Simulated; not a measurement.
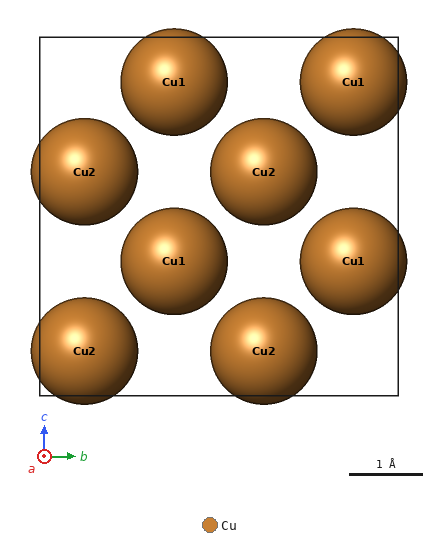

**Figure 1.** The structure as given in the input (spheres-only view of the cell 4 times as large as that of the calculation, set on its symmetry axes, along the a axis; atoms are numbered from 1 in the order of the input).

## Two runs on Cu

System: Cu (2 atoms in the cell).
Method of run 1: DFT, PBE, all-electron datasets made for the crystal, no spin polarisation.

Text and figures count atoms from 1; the logs count them from 0 in places.

**Input, run 1**
```yaml
crystal:
  lattice:
    - [0.0, 2.484867789, 2.484867789]
    - [2.484867789, 0.0, 2.484867789]
    - [2.484867789, 2.484867789, 0.0]
  atoms:
    - { symbol: Cu, position: [-0.125, -0.125, -0.125] }
    - { symbol: Cu, position: [0.125, 0.125, 0.125] }
kpoints:
  mp_grid: { grid: [13, 13, 13] }
scf:
  occupations: { method: tetrahedron_uncorrected }
  mixing: { preconditioner: kerker_dos }
hamiltonian:
  xc: pbe
  pseudopotentials: { kind: all_electron, datasets: crystal }
output:
  forces: true
  stress: true
  eigenvalues: true
```

Command:
```bash
dft run input.yaml --threads 1 --pin off --max-ram 2048MiB --backend cpu --events-out ev --progress --plain --runs-dir out
```

Hardware: 1 thread of Arm Neoverse V1, 24 GiB of memory available, shared host.

**Output, shortened to warnings, some set-up lines, iterations and results (run 1)**
```
Basis set: ecut = 420 eV, 609 PW (Γ), exchange–correlation on 48×48×48 points (8 copies of the dense FFT grid, shifted against one another)
Symmetry: 48 space group operations
k-points: 84 of 2197
Initial density: superposition of atomic densities (neutral atoms: chi_scale 0, normalization atom)
[...]
SCF iter   1: F=—  HF=-90067.339836 eV  |F-HF|=—  |Δ(HF+E_count)|=         —  Δρ=1.77e-1  dr2=6.74e0  ethr=3.08e-2  ⟨swp⟩=2.2  Hψ=7599  notcnv=0
SCF iter   2: F=—  HF=-90066.747115 eV  |F-HF|=—  |Δ(HF+E_count)|=   5.93e-1  Δρ=6.66e-2  dr2=6.79e-1  ethr=3.07e-2  ⟨swp⟩=3.0  Hψ=3121  notcnv=0
SCF iter   3: F=—  HF=-90066.131634 eV  |F-HF|=—  |Δ(HF+E_count)|=   6.15e-1  Δρ=3.21e-2  dr2=2.66e-1  ethr=3.09e-3  ⟨swp⟩=3.0  Hψ=4033  notcnv=0
SCF iter   4: F=—  HF=-90066.053671 eV  |F-HF|=—  |Δ(HF+E_count)|=   7.80e-2  Δρ=5.64e-3  dr2=4.93e-3  ethr=2.31e-5  ⟨swp⟩=2.2  Hψ=6400  notcnv=0  defer=1
SCF iter   5: F=—  HF=-90066.059563 eV  |F-HF|=—  |Δ(HF+E_count)|=   5.89e-3  Δρ=4.04e-3  dr2=2.39e-3  ethr=2.24e-5  ⟨swp⟩=3.0  Hψ=3239  notcnv=0  defer=1
SCF iter   6: F=—  HF=-90066.061759 eV  |F-HF|=—  |Δ(HF+E_count)|=   2.20e-3  Δρ=8.38e-4  dr2=1.18e-4  ethr=1.09e-5  ⟨swp⟩=2.3  Hψ=2884  notcnv=0
SCF iter   7: F=—  HF=-90066.061773 eV  |F-HF|=—  |Δ(HF+E_count)|=   1.41e-5  Δρ=2.14e-4  dr2=1.88e-5  ethr=5.39e-7  ⟨swp⟩=3.0  Hψ=3619  notcnv=0  defer=2
SCF iter   8: F=—  HF=-90066.061783 eV  |F-HF|=—  |Δ(HF+E_count)|=   9.63e-6  Δρ=1.22e-4  dr2=5.95e-6  ethr=8.54e-8  ⟨swp⟩=3.1  Hψ=3182  notcnv=0  defer=1
SCF iter   9: F=—  HF=-90066.061783 eV  |F-HF|=—  |Δ(HF+E_count)|=   2.43e-7  Δρ=3.82e-5  dr2=4.30e-7  ethr=2.71e-8  ⟨swp⟩=3.0  Hψ=3133  notcnv=0  defer=3
SCF iter  10: F=-90066.061783 eV  HF=-90066.061783 eV  |F-HF|=6.20e-9  |Δ(HF+E_count)|=   6.97e-8  Δρ=5.02e-6  dr2=5.85e-9  ethr=1.95e-9  ⟨swp⟩=2.1  Hψ=2869  notcnv=0  defer=2
SCF 1 converged in 10 iterations: F = -90066.061780 eV  dr2 = 5.85e-9
  Residual-converged pass: ⟨swp⟩=3.0  Hψ=3454  notcnv=0  max |occ|·‖R‖ = 5.0e-6 eV (tolerance 5.3e-6 eV)  dr2=6.56e-9  dr2_onsite=5.31e-9  max |Δocc| = 3.6e-11
SCF converged after 10 iterations
Free energy (F): -90066.061780 eV
Harris-Foulkes:  -90066.061780 eV  (|F-HF|=6.20e-9)
Internal energy: -90066.061755 eV  (E = F + TS)
E sigma→0 (E₀):  -90066.061780 eV
Entropy (-TS):   -0.000025 eV (-0.013 meV/atom)
Past the cutoff: the bands carry plane waves up to 1.75 times it, of which those up to 1.5 times it add -0.000424 eV an atom, each by itself; the spheres take 0.000460 eV an atom off the energy for waves past 1.75 times it
By the cutoff:   a pressure is off by up to 0.011 GPa (1.2 times the spheres' own share and the shells' term, over an atom's volume, and 0.004 GPa: a bound that held against runs at twice the plane waves)
Past the cutoffs: a stress includes 0.0016 GPa for waves and charges beyond them, in addition to the slope of what the spheres take
In the spheres:  the bands' charges fall short by 7.9e-7 e at most (sound up to 1e-3), those of shells solved beside the bands by 1.5e-7 e (sound up to 5e-4)
Fermi energy:    11.736241 eV
--- Per-component energies (eV) ---
  E_band       = 192.606929
  E_kinetic    = 310.432383
  E_local      = -7717.051309  (includes V_loc(G=0)·N_el)
  E_nonlocal   = 412.147105
  E_hartree    = 3720.449621
  E_xc         = -115.850418
  E_vxc        = -132.209571  (∫ρ·V_xc dr)
  E_paw        = -93406.772667  (= ΣΔE_a)
  E_vpaw       = -12486.717174  (= ΣTr[D̂ρ^β])
  E_ewald      = -5634.513366
  E_smearing   = -0.000025  (= −TS)
  E_closure    = 12365.096897  (closes the sum)
  Σ components = -90066.061780   (vs F -90066.061780, Δ=0.00e0)
  The terms above E_closure are by the made datasets' own strengths, without shells solved beside the bands.
--- Forces (eV/Å), atoms counted from 1 ---
  atom   1  Cu     0.00000000    -0.00000000    -0.00000000
  atom   2  Cu    -0.00000000     0.00000000     0.00000000
  max |Σ_I F_I| component: 1.85e-17 eV/Å
--- Stress (GPa, compression-positive) ---
       21.282021       0.000000       0.000000
        0.000000      21.282021      -0.000000
        0.000000       0.000000      21.282021
  P = ⅓ Tr σ = 21.2820 GPa (212.820 kbar)
  It holds what live shells' own plane waves past their cutoff add
```

For run 2 the input was changed thus:
```diff
-  occupations: { method: tetrahedron_uncorrected }
-  mixing: { preconditioner: kerker_dos }
+  occupations: { method: fermi_dirac, width: 0.08 }
```

What does this change do to the results?

The energy of run 2 (smearing taken to zero) is 15.7 meV per atom lower, which comes mainly from the change of smearing; a solver setting shouldn't move a converged energy. The number of SCF iterations is the same.

**Output, shortened to warnings, some set-up lines, iterations and results (run 2)**
```
Basis set: ecut = 420 eV, 609 PW (Γ), exchange–correlation on 48×48×48 points (8 copies of the dense FFT grid, shifted against one another)
Symmetry: 48 space group operations
k-points: 84 of 2197
Initial density: superposition of atomic densities (neutral atoms: chi_scale 0, normalization atom)
[...]
SCF iter   1: F=—  HF=-90067.367592 eV  |F-HF|=—  |Δ(HF+E_count)|=         —  Δρ=1.76e-1  dr2=6.66e0  ethr=3.06e-2  ⟨swp⟩=2.2  Hψ=6938  notcnv=0
SCF iter   2: F=—  HF=-90066.778324 eV  |F-HF|=—  |Δ(HF+E_count)|=   5.89e-1  Δρ=6.60e-2  dr2=6.69e-1  ethr=3.03e-2  ⟨swp⟩=3.1  Hψ=3245  notcnv=1  defer=1
SCF iter   3: F=—  HF=-90066.170825 eV  |F-HF|=—  |Δ(HF+E_count)|=   6.07e-1  Δρ=3.20e-2  dr2=2.64e-1  ethr=3.04e-3  ⟨swp⟩=3.1  Hψ=3581  notcnv=0  defer=1
SCF iter   4: F=—  HF=-90066.093581 eV  |F-HF|=—  |Δ(HF+E_count)|=   7.72e-2  Δρ=5.59e-3  dr2=4.92e-3  ethr=2.42e-5  ⟨swp⟩=2.9  Hψ=5660  notcnv=0
SCF iter   5: F=—  HF=-90066.099397 eV  |F-HF|=—  |Δ(HF+E_count)|=   5.82e-3  Δρ=4.04e-3  dr2=2.38e-3  ethr=2.23e-5  ⟨swp⟩=3.0  Hψ=2348  notcnv=0  defer=2
SCF iter   6: F=—  HF=-90066.101591 eV  |F-HF|=—  |Δ(HF+E_count)|=   2.19e-3  Δρ=7.69e-4  dr2=1.01e-4  ethr=1.08e-5  ⟨swp⟩=2.0  Hψ=2214  notcnv=0
SCF iter   7: F=—  HF=-90066.101608 eV  |F-HF|=—  |Δ(HF+E_count)|=   1.70e-5  Δρ=2.03e-4  dr2=1.65e-5  ethr=4.58e-7  ⟨swp⟩=3.0  Hψ=3044  notcnv=0
SCF iter   8: F=—  HF=-90066.101617 eV  |F-HF|=—  |Δ(HF+E_count)|=   8.80e-6  Δρ=1.15e-4  dr2=5.32e-6  ethr=7.48e-8  ⟨swp⟩=2.8  Hψ=2318  notcnv=0
SCF iter   9: F=—  HF=-90066.101617 eV  |F-HF|=—  |Δ(HF+E_count)|=   3.43e-7  Δρ=5.27e-5  dr2=7.37e-7  ethr=2.42e-8  ⟨swp⟩=2.4  Hψ=2238  notcnv=0
SCF iter  10: F=-90066.101617 eV  HF=-90066.101617 eV  |F-HF|=5.43e-9  |Δ(HF+E_count)|=   1.28e-7  Δρ=3.61e-6  dr2=3.57e-9  ethr=3.35e-9  ⟨swp⟩=2.6  Hψ=2262  notcnv=0
SCF 1 converged in 10 iterations: F = -90066.101614 eV  dr2 = 3.57e-9
  Residual-converged pass: ⟨swp⟩=3.9  Hψ=3271  notcnv=0  max |occ|·‖R‖ = 5.2e-6 eV (tolerance 5.3e-6 eV)  dr2=3.80e-9  dr2_onsite=5.07e-9  max |Δocc| = 3.5e-9
SCF converged after 10 iterations
Free energy (F): -90066.101614 eV
Harris-Foulkes:  -90066.101614 eV  (|F-HF|=5.43e-9)
Internal energy: -90066.084821 eV  (E = F + TS)
E sigma→0 (E₀):  -90066.093218 eV
Entropy (-TS):   -0.016793 eV (-8.396 meV/atom)
Past the cutoff: the bands carry plane waves up to 1.75 times it, of which those up to 1.5 times it add -0.000423 eV an atom, each by itself; the spheres take 0.000461 eV an atom off the energy for waves past 1.75 times it
By the cutoff:   a pressure is off by up to 0.011 GPa (1.2 times the spheres' own share and the shells' term, over an atom's volume, and 0.004 GPa: a bound that held against runs at twice the plane waves)
Past the cutoffs: a stress includes 0.0016 GPa for waves and charges beyond them, in addition to the slope of what the spheres take
In the spheres:  the bands' charges fall short by 7.3e-7 e at most (sound up to 1e-3), those of shells solved beside the bands by 1.5e-7 e (sound up to 5e-4)
Fermi energy:    11.681870 eV
--- Per-component energies (eV) ---
  E_band       = 192.746059
  E_kinetic    = 310.483751
  E_local      = -7717.521006  (includes V_loc(G=0)·N_el)
  E_nonlocal   = 412.163688
  E_hartree    = 3720.880035
  E_xc         = -115.832241
  E_vxc        = -132.185937  (∫ρ·V_xc dr)
  E_paw        = -93406.574046  (= ΣΔE_a)
  E_vpaw       = -12486.790040  (= ΣTr[D̂ρ^β])
  E_ewald      = -5634.513366
  E_smearing   = -0.016793  (= −TS)
  E_closure    = 12364.828365  (closes the sum)
  Σ components = -90066.101614   (vs F -90066.101614, Δ=0.00e0)
  The terms above E_closure are by the made datasets' own strengths, without shells solved beside the bands.
--- Forces (eV/Å), atoms counted from 1 ---
  atom   1  Cu    -0.00000000    -0.00000000    -0.00000000
  atom   2  Cu    -0.00000000     0.00000000     0.00000000
  max |Σ_I F_I| component: 3.70e-17 eV/Å
--- Stress (GPa, compression-positive) ---
       21.215858       0.000000       0.000000
       -0.000000      21.215858      -0.000000
       -0.000000      -0.000000      21.215858
  P = ⅓ Tr σ = 21.2159 GPa (212.159 kbar)
  It holds what live shells' own plane waves past their cutoff add
```

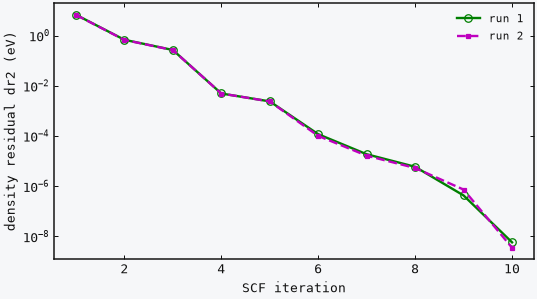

**Figure 2.** Convergence of the two runs: density residual dr2 against the SCF iteration. Run 1 takes 10 iterations in all, and run 2 takes 10.

**The two runs side by side**

```csv
quantity,run 1,run 2
outcome,converged,converged
free energy per atom (eV),−45033.0309,−45033.0508
"energy per atom, smearing taken to zero (eV)",−45033.0309,−45033.0466
pressure (GPa),21.28,21.22
largest force (eV/Å),0.000,0.000
SCF iterations,10,10
irreducible k-points,84,84
plane waves at Γ,609,609
wall time (shared host),10 s,9.9 s
```

For both runs: The cell is under a pressure of 21 GPa at this level, so it is not at its volume of zero pressure.
